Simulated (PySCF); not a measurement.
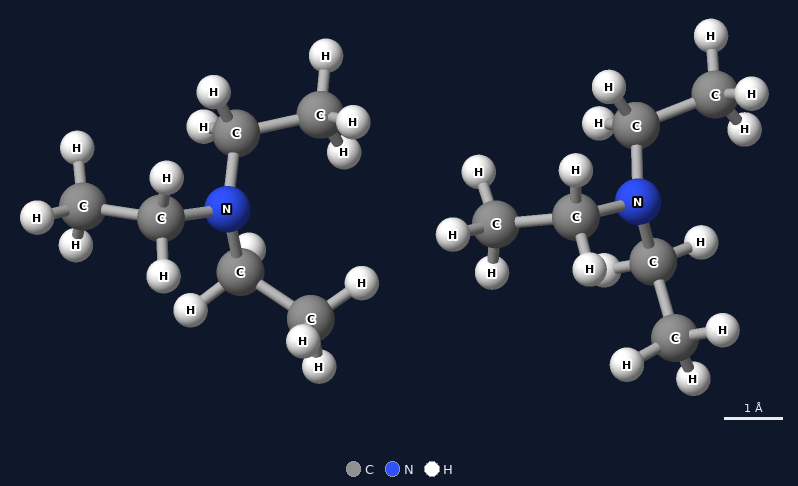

Two geometries of C$_{6}$H$_{15}$N, drawn at one scale. One is the start of a relaxation, the other its converged end. A ball-and-stick model, seen at a tilt.

The calculation used PBE0-D3(BJ)/def2-SVP geometry optimisation, gas phase in PySCF 2.14.0, density-fitted response routines. 

Q: Which geometry has the lower energy?

A: The right one is the relaxed one. The start comes from GFN2-xTB. The energy falls by 2.32 kcal/mol in 16 geometry steps. The atom that moves furthest after the best rigid fit is an H atom (1.41 Å). Largest moves by element: H 1.41 Å, C 0.71 Å, N 0.25 Å. Some distances before and after: C–H 1.096 → 1.115 Å, C–C 1.529 → 1.518 Å. Bond angles that change, for instance: N–C–C 110.9° → 113.8°, N–C–H 110.2° → 107.4°, C–C–H 110.1° → 112.5°. Among other motions, groups turn about C–N by about 50°.

Timing: the PBE0-D3(BJ)/def2-SVP geometry optimisation behind this (22 atoms in its input) took 3.1 min of wall time on one thread of Arm Neoverse V2, with a peak memory of 0.75 GiB. The host was shared with other jobs.
